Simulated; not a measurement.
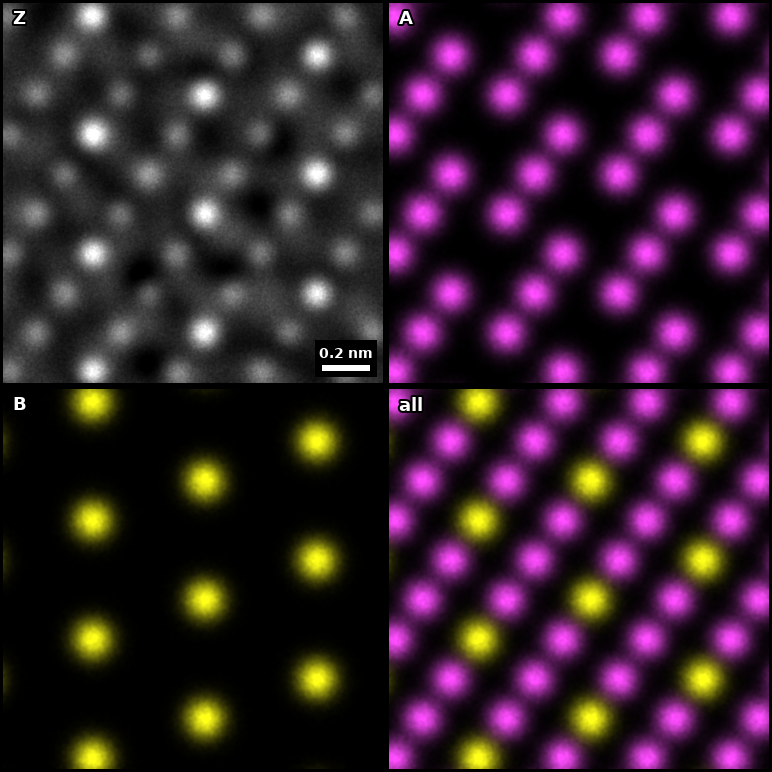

AcI3 (Fm-3m, No. 225) along [110]. Panel Z: Simulation: incoherent imaging, intensity Z^1.7 per atom, probe width 1.00 Å, thin sample. The probe carries 15 % of its weight in a tail 2.5 times as wide. Shot noise and the speckle of an amorphous layer were added. The other panels are simulated element maps (the number of atoms of one element along the beam, blurred by 1.3 Å, with counting noise; each on its own scale, no channelling); the last overlays them. Model: the input geometry of an electronic-structure calculation (not necessarily at equilibrium); the starting structure was generated, so it need not be a known form of this composition.

```
CELL_PARAMETERS angstrom
8.35694 0.00000 0.00000
0.00000 8.35694 0.00000
0.00000 0.00000 8.35694
ATOMIC_POSITIONS crystal
Ac 0.00000 0.00000 0.00000
I 0.50000 0.00000 0.00000
I 0.25000 0.75000 0.75000
I 0.25000 0.25000 0.75000
Ac 0.00000 0.50000 0.50000
I 0.50000 0.50000 0.50000
I 0.25000 0.25000 0.25000
I 0.25000 0.75000 0.25000
Ac 0.50000 0.00000 0.50000
I 0.00000 0.00000 0.50000
I 0.75000 0.75000 0.25000
I 0.75000 0.25000 0.25000
Ac 0.50000 0.50000 0.00000
I 0.00000 0.50000 0.00000
I 0.75000 0.25000 0.75000
I 0.75000 0.75000 0.75000
```

Which element does each lettered map show?

A: I, B: Ac. The projected cell (5.12 × 5.12 Å, 109°) holds 4 columns: 3 of I and 1 of Ac. No column is shared by two of the mapped elements.

Run time: the PBE single point behind this (4 atoms in its input) took 56 s (wall time) on 2 threads (processor not recorded). The program was a development build.
